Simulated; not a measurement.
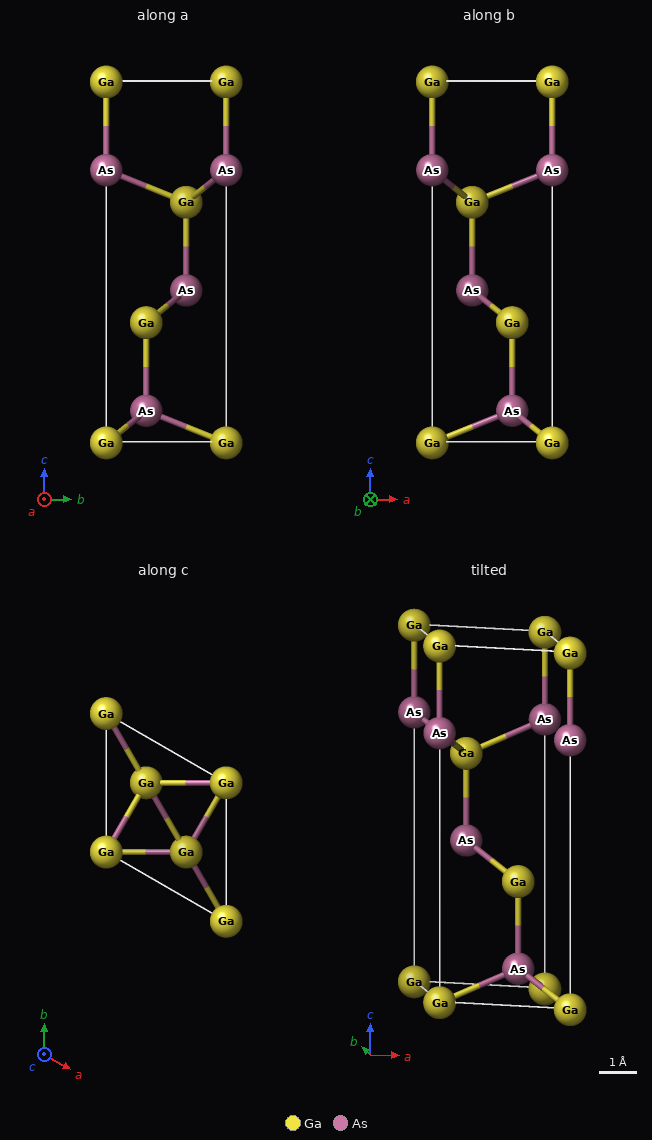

The figure gives a ball-and-stick picture of the atoms, viewed along the a axis, along the b axis, along the c axis and slightly off an axis. Atoms at the boundary of the conventional unit cell (the box) are drawn once for each face, edge or corner they touch.

Lattice parameters: a = 3.839 Å, b = 3.839 Å, c = 10.003 Å, α = 90.00°, β = 90.00°, γ = 120.00°. Put a along x and b in the xy plane.

Question: Give the structure in the form of a POSCAR file, with free fractional coordinates to two decimals.

Answer:
```
Ga As
1.0
     3.839    0.000    0.000
    -1.920    3.325    0.000
     0.000    0.000   10.003
Ga As
3 3
Direct
  0.6667 0.3333 0.33
  0.3333 0.6667 0.66
  0.00 0.00 0.00
  0.6667 0.3333 0.09
  0.3333 0.6667 0.42
  0.00 0.00 0.75
```

The cell started as a structure type filled with these elements by a generator (whether the compound takes this form wasn't checked). The cell was then strained or its atoms displaced on purpose. The program was used for an electronic-structure calculation on it.

At this level of theory the cell isn't at rest (compressed, at 6 GPa), so its distances can differ from those at equilibrium, the more so the softer the solid.

Timing: the HSE06 single point behind this (2 atoms in its input) needed 35 s of wall time on 4 threads (processor not recorded). The program was a development build.
